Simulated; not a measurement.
**Band-structure calculation of CdS**

The run: band-structure calculation of CdS (4 atoms in the cell). Method and program: DFT, r2SCAN, plane waves, PAW, no spin polarisation.

The structure was built on a prototype by a generator. The geometry comes from this level: r2SCAN. Figures and captions count atoms from 1; the log counts them from 0 in places.

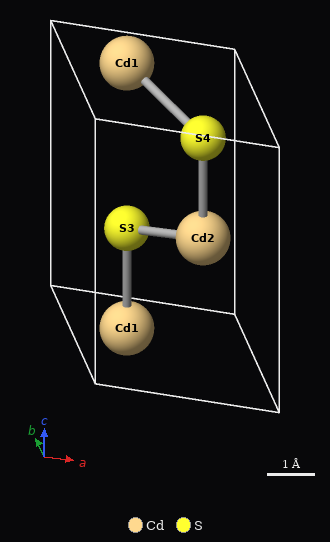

**Figure 1.** The structure as given in the input (ball-and-stick view of the cell of the calculation, seen at an oblique angle; atoms are numbered from 1 in the order of the input). An atom can appear more than once, as a periodic image. Near neighbours in the periodic cell (some may lie outside the picture): Cd has 4 S at 2.54 to 2.55 Å; S has 4 Cd at 2.54 to 2.55 Å.

### Summary

| quantity | value |
| --- | --- |
| outcome | converged |
| space group (tolerance 0.01 Å) | P6₃mc (186) |
| electrons treated | 52 |
| free energy | −18351.2318 eV |
| Fermi energy | 6.305 eV |
| gap on the k-point mesh | 1.63 eV |
| pressure | −0.02 GPa |
| largest force (length of the vector) | 0.002 eV/Å |
| hardware | 2 threads of Arm Neoverse V1, 24 GiB of memory available, shared host |
| wall time | 25 s (CPU time 50 s) |
| peak memory | 0.58 GiB |

### Input
```yaml
crystal:
  lattice:
    - [4.1646012805, 0.0, 0.0]
    - [-2.0823006403, 3.6066505056, 0.0]
    - [0.0, 0.0, 6.7660104844]
  atoms:
    - { symbol: Cd, position: [0.3333333333, 0.6666666667, -0.0009631161] }
    - { symbol: Cd, position: [0.6666666667, 0.3333333333, 0.4990368839] }
    - { symbol: S, position: [0.3333333333, 0.6666666667, 0.3759631161] }
    - { symbol: S, position: [0.6666666667, 0.3333333333, 0.8759631161] }
kpoints:
  mp_grid: { grid: [12, 12, 4] }
  band_path:
    path:
      - [0.0, 0.0, 0.0]
      - [0.5, 0.0, 0.0]
      - [0.3333333333, 0.3333333333, 0.0]
      - [0.0, 0.0, 0.5]
      - [0.5, 0.0, 0.5]
      - [0.3333333333, 0.3333333333, 0.5]
    npoints: 1
hamiltonian:
  xc: r2scan
scf:
  occupations: { method: fixed }
  n_extra_bands: 5
output:
  forces: true
  stress: true
  eigenvalues: true
```

Launch command:
```bash
dft run input.yaml --threads 2 --pin off --max-ram 2211MiB --backend cpu --events-out ev --progress --plain --runs-dir out
```

### Output
```
scf.n_extra_bands = 5 over 26 filled bands (N_el = 52.0): the run solves 31 bands
Engine: dft, aarch64-unknown-linux-gnu
Pseudopotentials: kind: paw
Pseudopotential: Cd, paw, valence charge 20, recommended cutoff 500 eV (meta_gga), Cd.paw
Pseudopotential: S, paw, valence charge 6, recommended cutoff 500 eV (meta_gga), S.paw
Functional definition: r2SCAN
  parameter k0 = 0.174
  parameter k1 = 0.065
  parameter a1 = 4.9479
  exchange = r2scan_x(k0 = k0, k1 = k1, a1 = a1)
  correlation = r2scan_c
Crystal: 4 atoms, lattice volume = 101.627 Å³
Basis set: ecut = 500 eV, 2575 PW (Γ), exchange–correlation on 128×128×200 points (64 copies of the dense FFT grid, shifted against one another)
Bands: 31, of which v1, the nominal top of the filled ones, is band 26 counted from 1 (25 counted from 0)
Symmetry: 12 space group operations
Space group: P63mc (ITA 186), of the structure as read, at distance tolerance 4.7e-5 Å
k-points: 57 of 576 (time reversal used)
Non-local potential: Cd, projectors of the file, l = 0: 3, l = 1: 2, l = 2: 2, l = 3: 1
Non-local potential: S, projectors of the file, l = 0: 2, l = 1: 2, l = 2: 2
PAW form: soft (Blöchl's): semilocal exchange-correlation on the pseudo side does not see the compensation charge
PAW frozen core: Cd, regenerated for the run's functional (the file was generated under x = pbe(κ = 0.804, μ = 0.2195149727645171), c = pbe(β = 0.06672455060314922))
PAW frozen core: S, regenerated for the run's functional (the file was generated under x = pbe(κ = 0.804, μ = 0.2195149727645171), c = pbe(β = 0.06672455060314922))
PAW one-centre angular grid: Cd, 590 points (default); XC on 160 Gauss nodes
PAW one-centre angular grid: S, 302 points (default); XC on 160 Gauss nodes
Initial density: superposition of atomic densities (neutral atoms: chi_scale 0, normalization atom), corrected by the library's trained network
Initial wavefunctions: pseudopotential atomic-orbital guess
Functional: x = r2scan, c = r2scan; τ floored in thin density (d = 2e-4 eV/Å³)
SCF iter   1: F=—  HF=-18351.208687 eV  |F-HF|=—  |Δ(HF+E_count)|=         —  Δρ=5.96e-3  dr2=1.90e-2  dr2_τ=3.19e-2  ethr=1.77e-3  ⟨swp⟩=5.0  Hψ=6060  notcnv=0  defer=166
preconditioner: auto → Resta (q_TF=auto, 2.440 Å⁻¹)  ε∞=4.4  [insulator: Δε(μ)=1.606 eV  Ē_g=11.913 eV  n_scr=22 (ndim 8)  ℏωp=22.1 eV  f_vac=0.134  ε∞_Penn≈4.4]
SCF iter   2: F=—  HF=-18351.229519 eV  |F-HF|=—  |Δ(HF+E_count)|=   2.08e-2  Δρ=3.39e-3  dr2=5.07e-3  dr2_τ=9.43e-4  ethr=3.65e-5  ⟨swp⟩=3.6  Hψ=3747  notcnv=0  defer=170
SCF iter   3: F=—  HF=-18351.231630 eV  |F-HF|=—  |Δ(HF+E_count)|=   2.11e-3  Δρ=6.98e-4  dr2=3.64e-4  dr2_τ=2.18e-5  ethr=9.75e-6  ⟨swp⟩=2.0  Hψ=1886  notcnv=0  defer=170
SCF iter   4: F=—  HF=-18351.231794 eV  |F-HF|=—  |Δ(HF+E_count)|=   1.64e-4  Δρ=1.42e-4  dr2=2.24e-5  dr2_τ=1.06e-6  ethr=7.00e-7  ⟨swp⟩=2.8  Hψ=3185  notcnv=0  defer=169
SCF iter   5: F=—  HF=-18351.231838 eV  |F-HF|=—  |Δ(HF+E_count)|=   4.37e-5  Δρ=4.86e-5  dr2=2.44e-6  dr2_τ=8.61e-8  ethr=4.31e-8  ⟨swp⟩=2.0  Hψ=2622  notcnv=0  defer=72
SCF iter   6: F=—  HF=-18351.231839 eV  |F-HF|=—  |Δ(HF+E_count)|=   1.38e-6  Δρ=8.87e-6  dr2=1.20e-7  dr2_τ=6.20e-9  ethr=4.68e-9  ⟨swp⟩=2.0  Hψ=2674  notcnv=0  defer=77
SCF iter   7: F=-18351.231839 eV  HF=-18351.231839 eV  |F-HF|=2.98e-9  |Δ(HF+E_count)|=   6.57e-8  Δρ=2.05e-6  dr2=4.37e-9  dr2_τ=6.93e-10  ethr=1.92e-10  ⟨swp⟩=9.1  Hψ=8585  notcnv=0
SCF 1 converged in 7 iterations: F = -18351.231839 eV  dr2 = 4.37e-9
  greatest PAW one-centre occupation: 1.002 electrons in one spin orbital (limit 2), on the Cd atom at site 1 (counted from 0), in its partial waves of l = 1
NSCF: frozen V_eff on 6 k-points
SCF converged after 7 iterations
Free energy (F): -18351.231839 eV
Harris-Foulkes:  -18351.231839 eV  (|F-HF|=2.98e-9)
Internal energy: -18351.231839 eV  (E = F + TS)
E sigma→0 (E₀):  -18351.231839 eV
Fermi energy:    6.304748 eV
--- Per-component energies (eV) ---
  E_band       = -1082.149532
  E_kinetic    = 1223.465965
  E_local      = -8110.176702  (includes V_loc(G=0)·N_el)
  E_nonlocal   = 126.346249
  E_hartree    = 3724.248706
  E_xc         = -519.766196
  E_vxc        = -680.194343  (∫ρ·V_xc dr)
  E_paw        = -9431.899670  (= ΣΔE_a)
  E_vpaw       = -1133.531011  (= ΣTr[D̂ρ^β])
  E_aug_tail   = 0.000013  (compensation charges beyond the density's cutoff)
  E_vtau       = 43.439289  (kinetic-family band-sum trace: ∫τ·v_τ [+ j·A + Jᵃ·Aᵃ] dr)
  E_ewald      = -5362.101130
  E_core_change = -1.349075  (= ΣΔE_core)
  E_smearing   = -0.000000  (= −TS)
  E_closure    = 0.000000  (closes the sum)
  Σ components = -18351.231839   (vs F -18351.231839, Δ=0.00e0)
--- Forces (eV/Å), atoms counted from 1 ---
  atom   1  Cd    -0.00000000    -0.00000000    -0.00170791
  atom   2  Cd     0.00000000     0.00000000    -0.00170791
  atom   3  S     -0.00000000    -0.00000000     0.00170046
  atom   4  S      0.00000000     0.00000000     0.00170046
  max |Σ_I F_I| component: 1.49e-5 eV/Å
--- Stress (GPa, compression-positive) ---
       -0.024651       0.000000       0.000000
       -0.000000      -0.024651       0.000000
        0.000000       0.000000      -0.006480
  P = ⅓ Tr σ = -0.0186 GPa (-0.186 kbar)
--- Band table (eV; the first three rows and the last of 57) ---
  k-point 0: bands = ["-97.7228", "-97.7228", "-57.8866", "-57.8862", "-57.8862", "-57.8860", "-57.8860", "-57.8860", "-6.4107", "-5.9964", "-1.5840", "-1.5792", "-1.5792", "-1.4939", "-1.4939", "-1.1642", "-1.1642", "-1.0785", "-1.0785", "-0.7400", "2.0246", "5.5655", "5.5655", "6.2664", "6.3047", "6.3047", "7.9370", "9.5320", "13.2912", "13.2912", "13.6200"]
  k-point 1: bands = ["-97.7228", "-97.7228", "-57.8865", "-57.8861", "-57.8861", "-57.8861", "-57.8861", "-57.8861", "-6.3485", "-6.0547", "-1.5697", "-1.5697", "-1.5341", "-1.5095", "-1.5095", "-1.1491", "-1.1491", "-1.0885", "-1.0885", "-0.9927", "2.6214", "5.3344", "5.6683", "5.6683", "6.1906", "6.1906", "8.7729", "9.6079", "13.1001", "13.3512", "13.3512"]
  k-point 2: bands = ["-97.7228", "-97.7228", "-57.8863", "-57.8863", "-57.8861", "-57.8861", "-57.8861", "-57.8861", "-6.1997", "-6.1997", "-1.5426", "-1.5426", "-1.5426", "-1.5426", "-1.3464", "-1.3464", "-1.1162", "-1.1162", "-1.1162", "-1.1162", "3.9056", "3.9056", "5.9237", "5.9237", "5.9237", "5.9237", "9.5731", "9.5731", "12.9080", "12.9080", "13.6222"]
  k-point 56: bands = ["-97.7228", "-97.7228", "-57.8865", "-57.8865", "-57.8864", "-57.8864", "-57.8862", "-57.8862", "-5.9010", "-5.9010", "-1.3935", "-1.3935", "-1.3771", "-1.3771", "-1.1583", "-1.1583", "-1.1480", "-1.1480", "-0.5937", "-0.5937", "2.3787", "2.3787", "3.9132", "3.9132", "5.2148", "5.2148", "11.1594", "11.1594", "12.7191", "12.7191", "13.2453"]
```

### File bands.tsv
```
# k_distance	band_0	band_1	band_2	band_3	band_4	band_5	band_6	band_7	band_8	band_9	band_10	band_11	band_12	band_13	band_14	band_15	band_16	band_17	band_18	band_19	band_20	band_21	band_22	band_23	band_24	band_25	band_26	band_27	band_28	band_29	band_30
# fermi_ev = 6.304748
# lock_threshold_ev = 1e-6
# [0, 0, 0] at k_distance = 0.000000
# [0.5, 0, 0] at k_distance = 0.871055
# [0.3333333333, 0.3333333333, 0] at k_distance = 1.373960
# [0, 0, 0.5] at k_distance = 2.481770
# [0.5, 0, 0.5] at k_distance = 3.352825
# [0.3333333333, 0.3333333333, 0.5] at k_distance = 3.855729
# levels_relative_to = fermi_ev
# free_energy_ev = -18351.231839
# largest_residual_norms_ev = 5.583e-4 5.847e-4 3.926e-4 4.256e-4 4.506e-4 4.227e-4 4.984e-4 5.494e-4 7.587e-4 5.786e-4 2.473e-4 3.095e-4 3.505e-4 3.494e-4 3.234e-4 3.301e-4 2.938e-4 3.130e-4 4.116e-4 4.516e-4 1.192e-3 1.365e-3 1.685e-3 1.756e-3 3.166e-4 1.683e-3 1.114e-3 1.581e-3 9.059e-4 1.406e-3 1.283e-3
0.000000	-104.027541	-104.027541	-64.191349	-64.190904	-64.190904	-64.190789	-64.190789	-64.190758	-12.715418	-12.301140	-7.888776	-7.883915	-7.883915	-7.798635	-7.798635	-7.468903	-7.468903	-7.383298	-7.383298	-7.044728	-4.280170	-0.739279	-0.739279	-0.038320	0.000000	0.000000	1.632279	3.227261	6.986457	6.986457	7.315203
0.871055	-104.027533	-104.027526	-64.191320	-64.191254	-64.191112	-64.191036	-64.190915	-64.190896	-12.311344	-12.181662	-7.787840	-7.769823	-7.589691	-7.575569	-7.571572	-7.505071	-7.402317	-7.346949	-7.089955	-6.950357	-4.043976	-3.442589	-2.586747	-1.841903	-1.256577	-0.738871	4.148496	4.258642	5.431231	6.827435	7.499438
1.373960	-104.027514	-104.027514	-64.191198	-64.191198	-64.191196	-64.191051	-64.191004	-64.191004	-12.215866	-12.215866	-7.812306	-7.647363	-7.647363	-7.580218	-7.478075	-7.478075	-7.455157	-7.396808	-6.914274	-6.914274	-3.589268	-3.589268	-3.049726	-1.805689	-1.805689	-1.615405	4.965262	5.544636	5.544636	7.454722	7.859512
2.481770	-104.027550	-104.027550	-64.191052	-64.191052	-64.190850	-64.190850	-64.190850	-64.190850	-12.504399	-12.504399	-7.847372	-7.847372	-7.847372	-7.847372	-7.651186	-7.651186	-7.420971	-7.420971	-7.420971	-7.420971	-2.399172	-2.399172	-0.381013	-0.381013	-0.381013	-0.381013	3.268313	3.268313	6.603209	6.603209	7.317465
3.352825	-104.027527	-104.027527	-64.191357	-64.191357	-64.190965	-64.190965	-64.190943	-64.190943	-12.236863	-12.236863	-7.750436	-7.750436	-7.675701	-7.675701	-7.495989	-7.495989	-7.384565	-7.384565	-7.034180	-7.034180	-4.056100	-4.056100	-1.319832	-1.319832	-1.293522	-1.293522	3.881960	3.881960	5.795658	5.795658	8.315601
3.855729	-104.027550	-104.027550	-64.191298	-64.191298	-64.191129	-64.191129	-64.190916	-64.190916	-12.205746	-12.205746	-7.698232	-7.698232	-7.681813	-7.681813	-7.463040	-7.463040	-7.452712	-7.452712	-6.898430	-6.898430	-3.926002	-3.926002	-2.391559	-2.391559	-1.089905	-1.089905	4.854640	4.854640	6.414317	6.414317	6.940597
```

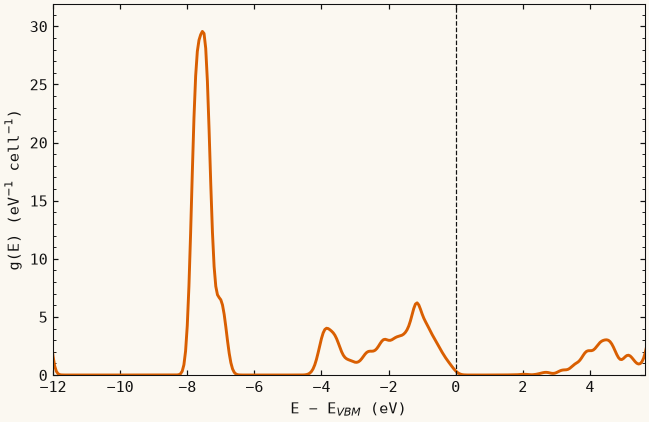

**Figure 2.** Density of states (the curve is built from the levels of the k mesh with Gaussians 0.3 eV wide, which also blur the band edges), with energies from the valence-band top. There is a gap of 1.63 eV on the k-point mesh. Small ripples come from the finite k-point mesh.
